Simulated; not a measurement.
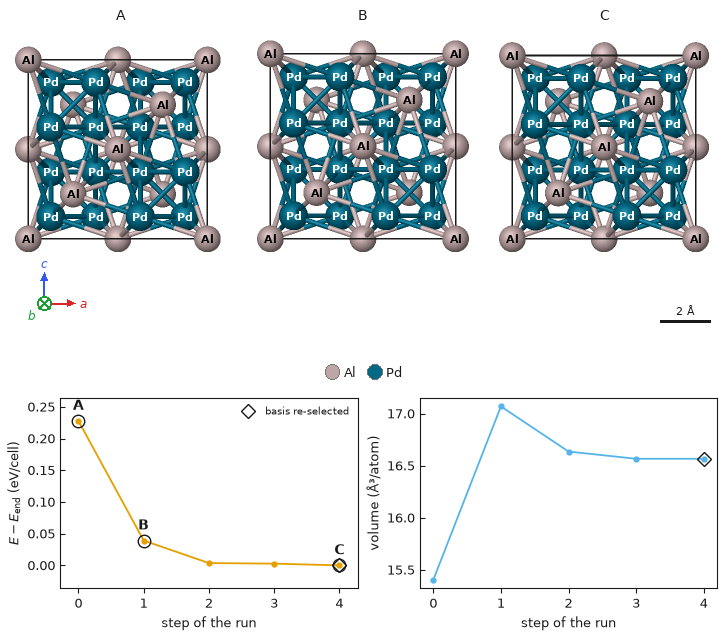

Frames of a relaxation of crystalline AlPd₂ (a generated structure, set up in Fd-3m) (coarse preliminary run), marked on the history of the run. Style: ball-and-stick. Shown: the conventional cell (4 times the calculation's cell), along the b axis. Lengths and directions refer to the drawn axes.

Theory: DFT PBE, scalar-relativistic, plane waves, PAW. Settings: plane-wave cutoff 420 eV; k-point mesh 4 × 4 × 4; occupations gaussian; smearing width 0.1 eV; no spin polarisation; cell and atoms relaxed; force threshold 0.04 eV/Å; at most 70 steps.

Question: What happens along the run?

Answer: Over 3 accepted moves (4 points after the start) the energy falls by 0.228 eV per cell of the calculation. All forces vanish by symmetry, so only the cell relaxes. The pressure goes from 11.41 to −0.03 GPa. The SCF was repeated once at an unchanged geometry on a basis and grid sized afresh for the cell, which shifted the energy by 2.7 meV per cell of the calculation at most. The atoms keep their places relative to the cell (all moves are under 0.005 Å). The volume changes by +7.5 %, with a = b = c 7.177 → 7.353 Å (+2.5 %). Some distances before and after: Al–Pd 2.975 → 3.048 Å, Pd–Pd 2.538 → 2.600 Å. The space group stays Fd-3m (No. 227). Energy changes below include the shifts from bases selected anew. From step 0 to 1: volume +10.8 %, energy −0.189 eV per cell of the calculation. From step 1 to 4: volume −2.9 %, energy −39.1 meV per cell of the calculation.

| step | E − E(0), meV/atom | pressure, GPa | volume, Å³/atom | note |
| --- | --- | --- | --- | --- |
| 0 | 0.00 | 11.41 | 15.404 |  |
| 1 | -31.44 | -3.62 | 17.069 |  |
| 2 | -37.37 | -0.55 | 16.635 |  |
| 3 | -37.52 | -0.01 | 16.566 |  |
| 4 | -37.97 | -0.03 | 16.566 | same geometry, new basis |

Time and hardware: the PBE cell relaxation behind this (6 atoms in its input) took 11 s on one thread of Intel Xeon Platinum 8259CL (Skylake/Cascade Lake), with a peak memory of 0.43 GiB. Command: `dft run input.yaml --threads 1 --pin off --max-ram 2560MiB --backend cpu --events-out ev --progress --plain --runs-dir out`. The host was shared with other jobs. The program was a development build.
